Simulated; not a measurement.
# Run report: YScO3, band-structure calculation (part 1 of 2)

YScO3 (10 atoms in the cell), computed with DFT, HSE06, plane waves, PAW, no spin polarisation (unnamed code).

The structure was built on a prototype by a generator; it need not be a known phase. The geometry comes from this level: r2SCAN. Figures and captions count atoms from 1; the log counts them from 0 in places.

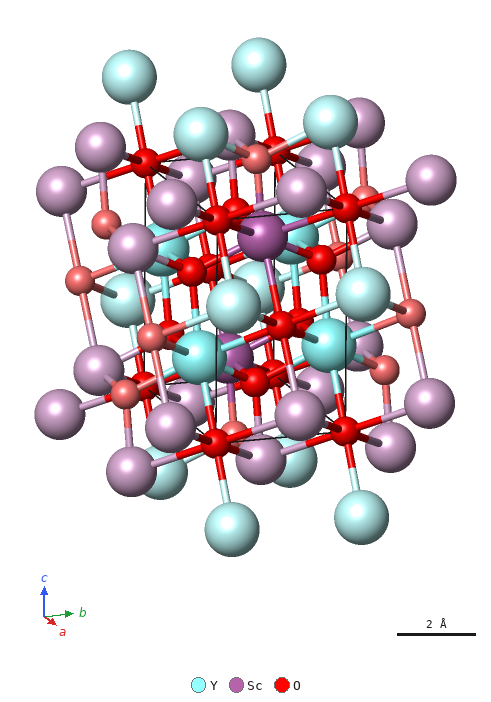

The structure (ball-and-stick view of the cell of the calculation, seen slightly off an axis; neighbours outside the cell are drawn fainter). An atom can appear more than once, as a periodic image.

**Input file**
```yaml
crystal:
  lattice:
    - [5.7406116291, 0.0, 0.0576579498]
    - [0.0, 3.5531205313, 0.0]
    - [0.0648333103, 0.0, 6.0562506613]
  atoms:
    - { symbol: "Y", position: [0.7652447722, 0.0, 0.3253453171] }
    - { symbol: Sc, position: [0.2682776404, 0.5, 0.1674954262] }
    - { symbol: O, position: [0.3482844084, 0.0, 0.3201565539] }
    - { symbol: O, position: [0.6420855575, 0.5, 0.1555176354] }
    - { symbol: O, position: [0.0, 0.0, 0.0] }
    - { symbol: Sc, position: [0.7317223596, 0.5, 0.8325045738] }
    - { symbol: "Y", position: [0.2347552278, 0.0, 0.6746546829] }
    - { symbol: O, position: [0.3579144425, 0.5, 0.8444823646] }
    - { symbol: O, position: [0.6517155916, 0.0, 0.6798434461] }
    - { symbol: O, position: [0.0, 0.5, 0.5] }
kpoints:
  mp_grid: { grid: [4, 4, 4] }
  band_path:
    path:
      - [0.0, 0.0, 0.0]
      - [0.0, -0.5, 0.0]
      - [0.0, -0.5, -0.5]
      - [0.0, 0.0, -0.5]
      - [-0.5, 0.0, -0.5]
      - [-0.5, -0.5, -0.5]
      - [-0.5, -0.5, 0.0]
      - [-0.5, 0.0, 0.0]
      - [0.0, 0.395833, 0.0]
      - [0.0, -0.35, 0.0]
    npoints: 1
hamiltonian:
  xc: hse06
scf:
  occupations: { method: fixed }
  n_extra_bands: 6
output:
  forces: true
  stress: true
  eigenvalues: true
  write_density: true
  write_potential: true
  elf: true
  volumetric_format: npy
```

Run on 4 threads of Arm Neoverse V2, 24 GiB of memory available, shared host.

Run as:
```bash
dft run input.yaml --threads 4 --pin off --max-ram 6451MiB --backend cpu --events-out ev --progress --plain --runs-dir out
```

**Output**
```
Warning: output.stress: scf.convergence.dr2_threshold = 1e-7 eV (the SCF's general default) is looser than the 1e-9 eV advised for a printed stress (1e-10 eV for each atom of the cell: 10). What an SCF threshold leaves in a stress goes as its square root, and in the free energy as the threshold itself, and one threshold admits the most on a small cell: of the crystals measured, under no hybrid functional and no lock of the moments, on runs that ended without the residual-converged pass, on stresses that held no estimate of that error, the worst erred by over 100 MPa in a component at 1e-7 eV an atom and by under 5 at 1e-10. Set scf.convergence.dr2_threshold to 1e-9 eV or tighter. The threshold is an SCF's pass mark: one that does not reach it within its budget of iterations ends unconverged, or closes short of it on a stop that the run arms, and scf.convergence.dr2_threshold's page says what that costs each kind of run
Warning: output.stress: scf.exx.energy_threshold = 1e-6 eV is looser than the 1e-7 eV advised for a stress under a hybrid functional (1e-8 eV for each atom of the cell: 10). Every SCF of the exchange loop can meet its threshold on dr2 while the loop round them stops early: no threshold on dr2 bounds what that leaves in the stress. Set scf.exx.energy_threshold to 1e-7 eV or tighter. The threshold is the loop's pass mark: a loop that does not reach it within its budget of cycles ends unconverged, and scf.exx.energy_threshold's page has the law
scf.n_extra_bands = 6 over 40 filled bands (N_el = 80.0): the run solves 46 bands
Engine: dft, aarch64-unknown-linux-gnu
Pseudopotentials: kind: paw
Pseudopotential: Y, paw, valence charge 11, recommended cutoff 420 eV (normal), Y.paw
Pseudopotential: Sc, paw, valence charge 11, recommended cutoff 420 eV (normal), Sc.paw
Pseudopotential: O, paw, valence charge 6, recommended cutoff 420 eV (normal), O.paw
Functional definition: HSE06
  parameter a = 0.25
  parameter omega = 0.11/bohr
  exchange = pbe_x - a*pbe_x_sr(omega) + a*exact_x_sr(omega)
  correlation = pbe_c
davidson cushion auto → on  (no smearing: the cushion is to keep the highest requested band from converging to the state above it; pin scf.eigensolver.cushion to override)
Crystal: 10 atoms, lattice volume = 123.517 Å³
Basis set: ecut = 420 eV, 2417 PW (Γ), exchange–correlation on 80×48×90 points (8 copies of the dense FFT grid, shifted against one another)
Bands: 46, of which v1, the nominal top of the filled ones, is band 40 counted from 1 (39 counted from 0)
Symmetry: 4 space group operations
Space group: P2/m (ITA 10), of the structure as read, at distance tolerance 5.0e-5 Å
k-points: 30 of 64
Non-local potential: Y, projectors of the file, l = 0: 3, l = 1: 2, l = 2: 2, l = 3: 1
Non-local potential: Sc, projectors of the file, l = 0: 3, l = 1: 2, l = 2: 3, l = 3: 1
Non-local potential: O, projectors of the file, l = 0: 2, l = 1: 2, l = 2: 1
PAW form: soft (Blöchl's): semilocal exchange-correlation on the pseudo side does not see the compensation charge
PAW frozen core: Y, regenerated for the run's functional, and the local potential with it (the file was generated under x = pbe(κ = 0.804, μ = 0.2195149727645171), c = pbe(β = 0.06672455060314922))
PAW frozen core: Sc, regenerated for the run's functional, and the local potential with it (the file was generated under x = pbe(κ = 0.804, μ = 0.2195149727645171), c = pbe(β = 0.06672455060314922))
PAW frozen core: O, regenerated for the run's functional, and the local potential with it (the file was generated under x = pbe(κ = 0.804, μ = 0.2195149727645171), c = pbe(β = 0.06672455060314922))
PAW one-centre angular grid: Y, 590 points (default); XC on 64 Gauss nodes
PAW one-centre angular grid: Sc, 590 points (default); XC on 64 Gauss nodes
PAW one-centre angular grid: O, 110 points (default); XC on 96 Gauss nodes
Initial density: superposition of atomic densities (neutral atoms: chi_scale 0, normalization atom), corrected by the library's trained network
Initial wavefunctions: pseudopotential atomic-orbital guess
Functional: x = pbe(κ = 0.804, μ = 0.2195149727645171), c = pbe(β = 0.06672455060314922), warm-up for x = pbe(κ = 0.804, μ = 0.2195149727645171) + 0.25 (exact − pbe) at short range (hse, ω = 0.20786987370883472 Å⁻¹), c = pbe(β = 0.06672455060314922); HSE06 as pw.x's `hse` composes it (authors' and Libxc's form: `xc: wpbeh`)
SCF iter   1: F=—  HF=-15393.143855 eV  |F-HF|=—  |Δ(HF+E_count)|=         —  Δρ=2.94e-3  dr2=1.25e-2  ethr=1.77e-3  ⟨swp⟩=5.4  Hψ=6070  notcnv=0
preconditioner: auto → none  [insulator: Δε(μ)=3.619 eV  Ē_g=16.194 eV  n_scr=38 (ndim 8)  ℏωp=28.4 eV  f_vac=0.013]
SCF iter   2: F=—  HF=-15393.150497 eV  |F-HF|=—  |Δ(HF+E_count)|=   6.64e-3  Δρ=3.18e-3  dr2=1.23e-2  ethr=1.57e-5  ⟨swp⟩=5.1  Hψ=5183  notcnv=0
iter 3 solved again at ethr=4.99e-7 eV; its pass at ethr=1.53e-5 eV (dr2=4.00e-4 eV) is discarded
SCF iter   3: F=-15393.148511 eV  HF=-15393.148137 eV  |F-HF|=3.74e-4  |Δ(HF+E_count)|=   2.36e-3  Δρ=8.66e-4  dr2=4.10e-4  ethr=4.99e-7  ⟨swp⟩=3.6  Hψ=7215  notcnv=0
SCF 1 stopped early in 3 iterations: F = -15393.148511 eV  dr2 = 4.10e-4
  greatest PAW one-centre occupation: 0.998 electrons in one spin orbital (limit 2), on the Sc atom at site 5 (counted from 0), in its partial waves of l = 0
Initial density: handed on by an earlier stage of this run
Initial wavefunctions: those handed on with the density
Functional: x = pbe(κ = 0.804, μ = 0.2195149727645171) + 0.25 (exact − pbe) at short range (hse, ω = 0.20786987370883472 Å⁻¹), c = pbe(β = 0.06672455060314922); HSE06 as pw.x's `hse` composes it (authors' and Libxc's form: `xc: wpbeh`)
Exchange kernel: α = 0.2500, screened, ω = 0.2079 Å⁻¹, Wigner–Seitz truncation, v(0) = 1037.5278 eV·Å³, q-mesh 4×4×4, nearest image of the exchange supercell L = 14.21 Å, pair-density grid 30×18×30, without the augmentation charges, whose exchange is taken in its separable form by FFT convolution over the k-point mesh (sized by the pseudopotential files, 40×24×45 at the most), smooth part of the exact exchange by density-matrix convolution
Frozen-core exchange: fock
SCF iter   1: F=—  HF=-15398.218070 eV  |F-HF|=—  |Δ(HF+E_count)|=         —  Δρ=1.42e-2  dr2=3.95e-1  ethr=5.13e-6  ⟨swp⟩=8.9  Hψ=7631  notcnv=0
preconditioner: auto → none  [insulator: Δε(μ)=5.584 eV  Ē_g=19.049 eV  n_scr=38 (ndim 8)  ℏωp=28.4 eV  f_vac=0.013]
SCF iter   2: F=—  HF=-15398.112721 eV  |F-HF|=—  |Δ(HF+E_count)|=   1.05e-1  Δρ=1.11e-2  dr2=1.23e-1  ethr=5.13e-6  ⟨swp⟩=7.5  Hψ=6715  notcnv=0
SCF iter   3: F=—  HF=-15398.086966 eV  |F-HF|=—  |Δ(HF+E_count)|=   2.58e-2  Δρ=2.63e-3  dr2=1.08e-2  ethr=5.13e-6  ⟨swp⟩=5.0  Hψ=5198  notcnv=0
SCF iter   4: F=—  HF=-15398.145220 eV  |F-HF|=—  |Δ(HF+E_count)|=   5.83e-2  Δρ=2.36e-3  dr2=9.92e-3  ethr=5.13e-6  ⟨swp⟩=4.9  Hψ=4998  notcnv=0
SCF iter   5: F=—  HF=-15398.142032 eV  |F-HF|=—  |Δ(HF+E_count)|=   3.19e-3  Δρ=5.86e-4  dr2=4.65e-4  ethr=5.13e-6  ⟨swp⟩=4.0  Hψ=4096  notcnv=0
SCF iter   6: F=—  HF=-15398.141955 eV  |F-HF|=—  |Δ(HF+E_count)|=   7.71e-5  Δρ=2.68e-4  dr2=1.71e-4  ethr=4.53e-7  ⟨swp⟩=3.9  Hψ=3929  notcnv=0
SCF iter   7: F=—  HF=-15398.143197 eV  |F-HF|=—  |Δ(HF+E_count)|=   1.24e-3  Δρ=3.08e-4  dr2=1.38e-4  ethr=8.98e-8  ⟨swp⟩=5.0  Hψ=5145  notcnv=0
SCF iter   8: F=-15398.143162 eV  HF=-15398.143156 eV  |F-HF|=5.41e-6  |Δ(HF+E_count)|=   4.04e-5  Δρ=7.51e-5  dr2=8.12e-6  ethr=8.98e-8  ⟨swp⟩=3.9  Hψ=3737  notcnv=0
SCF 2 stopped early in 8 iterations: F = -15398.143162 eV  dr2 = 8.12e-6
  Residual-converged pass: ⟨swp⟩=4.0  Hψ=4557  notcnv=0  max |occ|·‖R‖ = 6.0e-6 eV (tolerance 6.7e-6 eV)  dr2=7.84e-6  dr2_onsite=7.08e-7  max |Δocc| = 0.0e0
hybrid outer 1: dexx = +6.934e-2 eV, tail = 1.15e-4 eV
Exchange kernel: α = 0.2500, screened, ω = 0.2079 Å⁻¹, Wigner–Seitz truncation, v(0) = 1037.5278 eV·Å³, q-mesh 4×4×4, nearest image of the exchange supercell L = 14.21 Å, pair-density grid 30×18×30, without the augmentation charges, whose exchange is taken in its separable form by FFT convolution over the k-point mesh (sized by the pseudopotential files, 40×24×45 at the most), smooth part of the exact exchange by density-matrix convolution
Frozen-core exchange: fock
SCF iter   1: F=—  HF=-15398.143030 eV  |F-HF|=—  |Δ(HF+E_count)|=         —  Δρ=1.12e-4  dr2=1.52e-5  ethr=7.20e-7  ⟨swp⟩=4.8  Hψ=3725  notcnv=0
preconditioner: auto → none  [insulator: Δε(μ)=5.232 eV  Ē_g=18.807 eV  n_scr=38 (ndim 8)  ℏωp=28.4 eV  f_vac=0.016]
SCF iter   2: F=—  HF=-15398.143027 eV  |F-HF|=—  |Δ(HF+E_count)|=   3.62e-6  Δρ=3.11e-5  dr2=8.32e-7  ethr=1.74e-8  ⟨swp⟩=4.6  Hψ=4094  notcnv=0
SCF iter   3: F=—  HF=-15398.143030 eV  |F-HF|=—  |Δ(HF+E_count)|=   3.17e-6  Δρ=2.20e-5  dr2=4.45e-7  ethr=5.39e-10  ⟨swp⟩=6.4  Hψ=4985  notcnv=0  defer=36
SCF iter   4: F=—  HF=-15398.143030 eV  |F-HF|=—  |Δ(HF+E_count)|=   1.10e-7  Δρ=4.11e-6  dr2=2.62e-8  ethr=5.30e-10  ⟨swp⟩=3.9  Hψ=3686  notcnv=0
SCF iter   5: F=—  HF=-15398.143030 eV  |F-HF|=—  |Δ(HF+E_count)|=   1.27e-7  Δρ=3.89e-6  dr2=1.40e-8  ethr=1.51e-11  ⟨swp⟩=6.2  Hψ=4832  notcnv=0  defer=107
SCF iter   6: F=-15398.143030 eV  HF=-15398.143030 eV  |F-HF|=5.58e-10  |Δ(HF+E_count)|=   3.84e-9  Δρ=8.59e-7  dr2=1.63e-9  ethr=1.51e-11  ⟨swp⟩=4.4  Hψ=3995  notcnv=0
SCF 3 converged in 6 iterations: F = -15398.143030 eV  dr2 = 1.63e-9
  Residual-converged pass: ⟨swp⟩=3.0  Hψ=3234  notcnv=0  max |occ|·‖R‖ = 9.5e-7 eV (tolerance 9.9e-7 eV)  dr2=1.66e-9  dr2_onsite=5.04e-11  max |Δocc| = 0.0e0
```

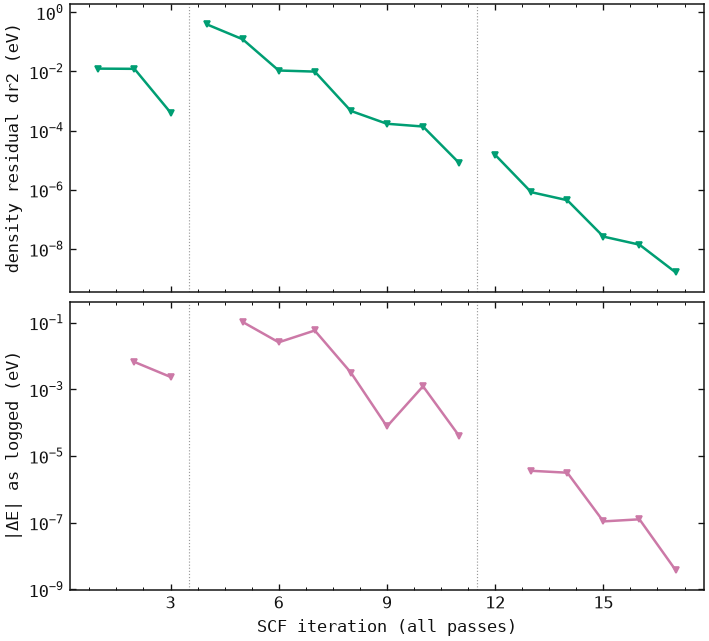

Convergence of the self-consistent field: density residual dr2 and size of the energy change against the SCF iteration. The run starts with a semilocal functional; after that each stretch between dotted lines is one SCF of the hybrid functional between two exact rebuilds of the exchange operator by the outer loop. Early passes are stopped at a loose threshold. The passes take 3, 8 and 6 iterations.

```
hybrid outer 2: dexx = +4.417e-6 eV, tail = 3.78e-8 eV, Δε = 4.45e-3 eV (about 8.72e-5 eV left of the loop's levels), ΔF = 7.92e-3 eV/Å (tail 7.17e-4)
the search or the solves at the SCF's close seem to have found levels that the self-consistency loop had missed (the run counts 2). By its estimate they hold under 1e-12 electrons; where the run keeps them, the occupations were computed again with them
NSCF: frozen V_eff on 10 k-points
hybrid SCF converged: 2 outer / 14 inner (+3 warm-up), last move |dexx| = 4.42e-6 eV, tail = 3.78e-8 eV
Stability not checked: this state was not tested for a lower state beside it, because the functional holds exact exchange (a hybrid, or Hartree-Fock), whose exchange loop this test does not read (fock_operator; see scf.lower_state_search)
Free energy (F): -15398.143030 eV
Frozen-core exchange: fock
Harris-Foulkes:  -15398.143030 eV  (|F-HF|=5.58e-10)
Internal energy: -15398.143030 eV  (E = F + TS)
E sigma→0 (E₀):  -15398.143030 eV
Fermi energy:    8.821488 eV
--- Per-component energies (eV) ---
  E_band       = -550.905798
  E_kinetic    = 2203.460820
  E_local      = -4241.649411  (includes V_loc(G=0)·N_el)
  E_nonlocal   = 532.029042
  E_hartree    = 1449.446463
  E_xc         = -809.500307
  E_vxc        = -983.792399  (∫ρ·V_xc dr)
  E_exx        = -240.207455  (= α·E_x^exact, valence–valence)
  E_paw        = -8471.915123  (= ΣΔE_a)
  E_vpaw       = -479.445959  (= ΣTr[D̂ρ^β])
  E_aug_tail   = 0.014633  (compensation charges beyond the density's cutoff)
  E_ewald      = -5818.575365
  E_core_change = -1.246327  (= ΣΔE_core)
  E_smearing   = -0.000000  (= −TS)
  E_closure    = 0.000000  (closes the sum)
  Σ components = -15398.143030   (vs F -15398.143030, Δ=0.00e0)
--- Forces (eV/Å), atoms counted from 1 ---
  atom   1  Y     -0.09163357     0.00000000    -0.02684439
  atom   2  Sc     0.12708817     0.00000000    -0.01771670
  atom   3  O     -0.04311608    -0.00000000     0.02714380
  atom   4  O      0.04676289    -0.00000000     0.01553449
  atom   5  O     -0.00000000     0.00000000     0.00000000
  atom   6  Sc    -0.12708817    -0.00000000     0.01771670
  atom   7  Y      0.09163357    -0.00000000     0.02684439
  atom   8  O     -0.04676289     0.00000000    -0.01553449
  atom   9  O      0.04311608     0.00000000    -0.02714380
  atom  10  O      0.00000000     0.00000000     0.00000000
  max |Σ_I F_I| component: 6.94e-18 eV/Å
--- Stress (GPa, compression-positive) ---
       -0.613860      -0.000000       0.063569
       -0.000000      -1.258623       0.000000
        0.063570       0.000000      -1.324684
  P = ⅓ Tr σ = -1.0657 GPa (-10.657 kbar)
--- Band table (eV; the first three rows and the last of 30) ---
```

Time and hardware: the HSE06 single point behind this (10 atoms in its input) took 3 min of wall time on 4 threads of Arm Neoverse V2. The machine was shared with other jobs. The unnamed code was a development build.
